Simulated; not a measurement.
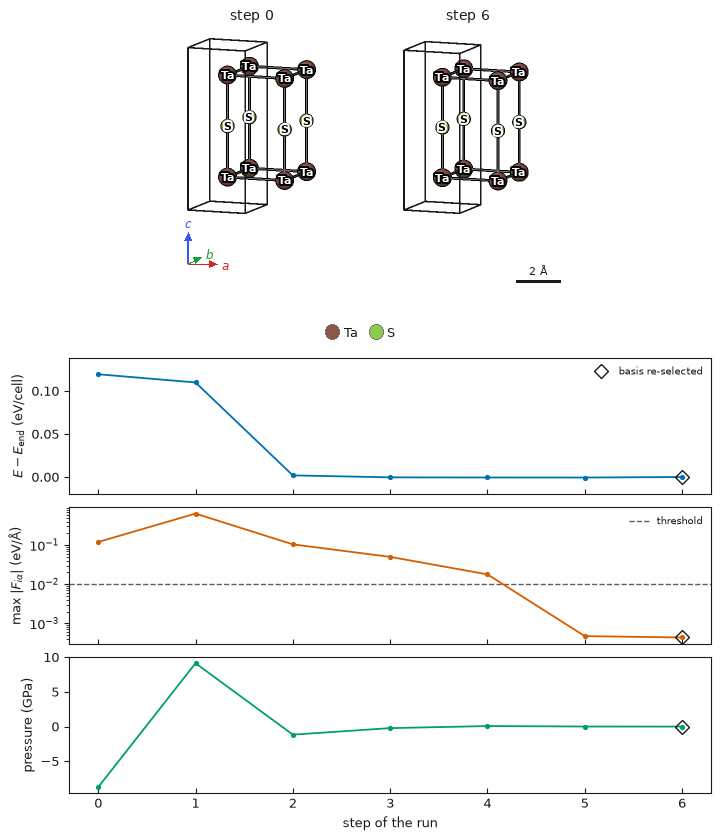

First and last geometry of a relaxation of crystalline Ta2S (a generated structure, set up in P4/mmm), with the history of the run. A ball-and-stick model of the cell of the calculation, repeated 2 × 2 × 1 with one cell outlined, seen slightly off an axis.

The run lets cell and atoms move.

Computed with Kohn-Sham DFT of a periodic cell, LDA, built-in PAW.

The input:
```yaml
crystal:
  lattice:
    - [2.80481, 0.0, 0.0]
    - [0.0, 2.80481, 0.0]
    - [0.0, 0.0, 7.53372]
  atoms:
    - { symbol: Ta, position: [0.5, 0.5, 0.18593] }
    - { symbol: Ta, position: [0.5, 0.5, 0.81407] }
    - { symbol: S, position: [0.5, 0.5, 0.5] }
hamiltonian:
  xc: lda
  pseudopotentials: { kind: paw }
kpoints:
  mp_grid: { grid: [7, 7, 3] }
scf:
  occupations: { method: fermi_dirac, width: 0.05 }
output:
  forces: true
  stress: true
  eigenvalues: true
  write_density: true
  write_potential: true
  elf: true
  volumetric_format: npy
relax:
  f_tol: 0.01
  max_steps: 40
  cell: { stress_tol: 0.05 }
```

Run as
```bash
dft run input.yaml --threads 2 --pin off --max-ram 5632MiB --backend cpu --events-out ev --progress --plain --runs-dir out
```

Question: Read the history and describe the run.

Answer: It converged. The atoms keep their places relative to the cell (all moves are under 0.005 Å). Cell: a = b 2.805 → 2.728 Å (−2.8 %), c 7.534 → 7.413 Å (−1.6 %). Volume −7.0 %. Some distances before and after: Ta–Ta 2.805 → 2.728 Å, Ta–Ta 2.801 → 2.760 Å, S–Ta 2.366 → 2.327 Å. The space group stays P4/mmm (No. 123). Over 5 accepted moves (6 points after the start) the energy falls by 0.119 eV per cell of the calculation. Largest force component: 0.12 eV/Å at the start, 0.00044 eV/Å at the end. Pressure: −8.74 GPa at the start and −0.01 GPa at the end. The SCF was repeated once at an unchanged geometry on a basis and grid sized afresh for the cell, which shifted the energy by 0.6 meV per cell of the calculation at most. The run took 4.8 s on 2 threads of Arm Neoverse V2, on a shared host, peak memory 0.32 GiB.
